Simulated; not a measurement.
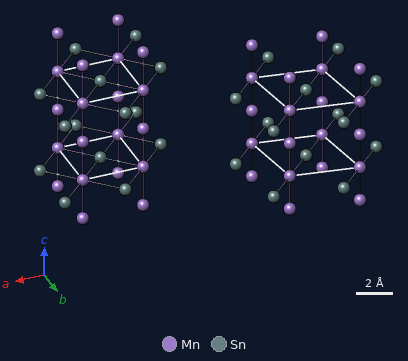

Two geometries of a crystal of Mn2Sn (a generated structure, set up in Cmmm) (coarse preliminary run), drawn at one scale. One is the start of a relaxation, the other its converged end. The picture is a ball-and-stick view of the cell of the calculation, seen from a free direction.

These are results of an electronic-structure code, DFT PBE, scalar-relativistic, plane waves, PAW, not measurements. Set-up: plane-wave cutoff 420 eV; k-point mesh 4 × 4 × 4; occupations gaussian; smearing width 0.1 eV; collinear spin; cell and atoms relaxed; force threshold 0.04 eV/Å; at most 70 steps.

Question: Which of the two is the end point?

Answer: The left one is the relaxed one. The energy falls by 468 meV per atom in 10 accepted moves (12 points after the start). All forces vanish by symmetry, so only the cell relaxes. The pressure goes from 7.70 to −0.04 GPa. The SCF was repeated twice at an unchanged geometry on a basis and grid sized afresh for the cell, which shifted the energy by 5.5 meV per atom at most. No atom moves by more than 0.005 Å relative to the cell. The volume changes by +1.1 %, with a = b 4.011 → 3.638 Å (−9.3 %), c 4.301 → 5.017 Å (+16.6 %), γ 108.4° → 90.0°. Near-neighbour distances that change, for instance: Mn–Sn 3.254 → 2.573 Å, Mn–Mn 2.150 → 2.508 Å, Mn–Sn 2.346 → 2.573 Å. New near contacts form: Mn–Sn (3.25 → 2.57 Å). The space group (tolerance 0.01 Å) goes from Cmmm (No. 65) to P4/mmm (No. 123). The run may lie on a higher electronic state than the lowest, so the end point isn't shown to be the ground-state structure.

Limits of the set-up: the k-point mesh may be coarse for a cell with partly filled bands.

Time and hardware: the PBE cell relaxation behind this (3 atoms in its input) took 59 s (wall time) on 4 threads of Intel Xeon Platinum 8175M (Skylake/Cascade Lake), with a peak memory of 0.59 GiB. Launch command: `dft run input.yaml --threads 4 --pin off --max-ram 8192MiB --backend cpu --events-out ev --progress --plain --runs-dir out`. The host was shared, and the program was a development build.
